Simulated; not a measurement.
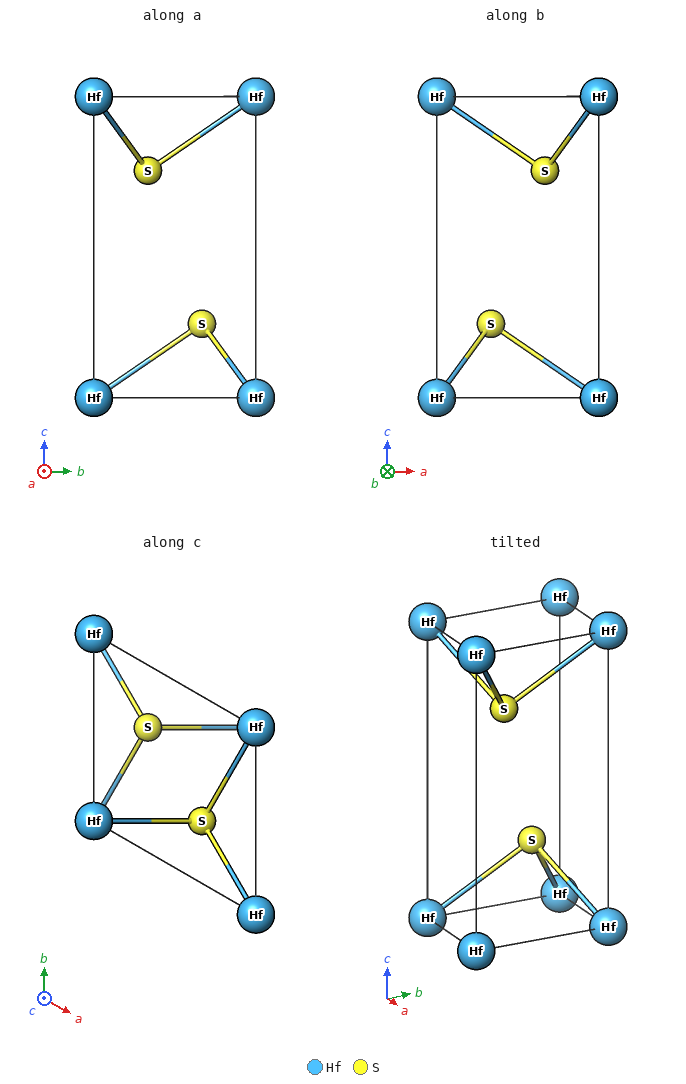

Structure drawing (ball-and-stick), viewed along the a axis, along the b axis, along the c axis and slightly off an axis. The lines enclose the conventional unit cell; boundary atoms appear with their images.

Lattice parameters: a = 3.6303 Å, b = 3.6303 Å, c = 5.8466 Å, α = 90.000°, β = 90.000°, γ = 120.000°.

Q: Give the atomic positions as a CIF in P1 with every atom of the cell, with free fractional coordinates to two decimals.

A:
```cif
data_structure
_symmetry_space_group_name_H-M 'P 1'
_symmetry_Int_Tables_number 1
_cell_length_a 3.6303
_cell_length_b 3.6303
_cell_length_c 5.8466
_cell_angle_alpha 90.000
_cell_angle_beta 90.000
_cell_angle_gamma 120.000
_cell_volume 66.73
loop_
_atom_site_label
_atom_site_type_symbol
_atom_site_fract_x
_atom_site_fract_y
_atom_site_fract_z
_atom_site_occupancy
Hf1 Hf 0.00 0.00 0.00 1
S1 S 0.3333 0.6667 0.25 1
S2 S 0.6667 0.3333 0.75 1
```

The structure was taken from a structure type filled with these elements by a generator (whether the compound takes this form wasn't checked). The cell was then strained or its atoms displaced on purpose. It was run through an electronic-structure code as a DFT input.

The r2SCAN single point behind this (3 atoms in its input) took 2.5 s of wall time on 4 threads (processor not recorded). Command: `dft run input.yaml --threads 4 --pin off --max-ram 3686MiB --backend cpu --events-out ev --progress --plain --runs-dir out`. The program was a development build.
